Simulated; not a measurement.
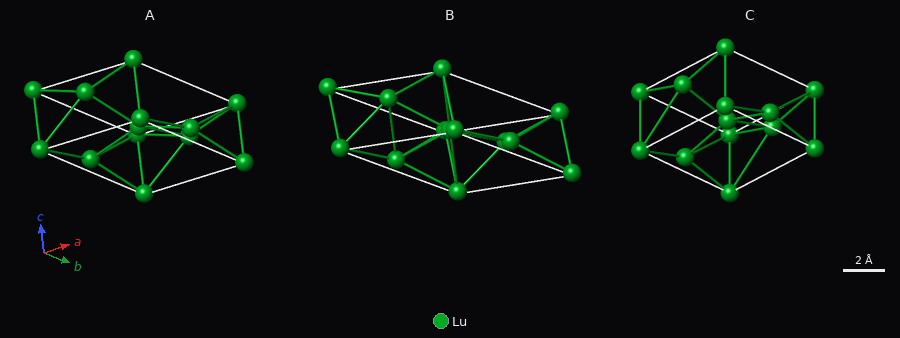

3 geometries from one relaxation of solid Lu (a generated structure, set up in I4_1/amd), in shuffled order. The picture is a ball-and-stick view of the conventional cell (2 times the calculation's cell), seen from a free direction. Lengths and directions refer to the drawn axes.

Phase: beta-Sn type.

All numbers below come from DFT, BLYP, plane waves (420 eV) with PAW, scalar-relativistic. (plane-wave cutoff 420 eV; k-point mesh 11 × 11 × 7; occupations fermi dirac; smearing width 0.1 eV; no spin polarisation; cell and atoms relaxed; force threshold 0.01 eV/Å; at most 60 steps)

Put them in the order of the run, from the start to the converged end.

C, A, B. They are steps 0, 8, 19, at +0.952 eV per cell of the calculation, +0.516 eV per cell of the calculation relative to the last. After 17 accepted moves (19 points after the start) the energy has fallen by 0.952 eV per cell of the calculation. The largest force component goes from 0.00019 to 0.00032 eV/Å. Pressure: 0.47 GPa at the start and 0.00 GPa at the end. At 2 points the geometry stayed and the basis and grid were re-selected for the new cell (energy shift of 78.7 meV per cell of the calculation at most each time). The largest moves relative to the cell, 0.26 Å, are those of Lu atoms. The volume changes by −3.6 %, with a = b 6.099 → 6.548 Å (+7.4 %), c 3.330 → 3.537 Å (+6.2 %), α 90.0° → 105.6°, β 90.0° → 105.6°, γ 90.0° → 55.8°. Among the contacts that change: Lu–Lu 4.623 → 3.538 Å, Lu–Lu 3.942 → 3.431 Å, Lu–Lu 3.161 → 3.430 Å, Lu–Lu 3.330 → 3.537 Å. New near contacts form: Lu–Lu (4.62 → 3.54 Å). The space group (tolerance 0.01 Å) goes from I4_1/amd (No. 141) to P6_3/mmc (No. 194).

The BLYP relaxation behind this (2 atoms in its input) took 3.9 min on 2 threads (processor not recorded). The program was a development build.
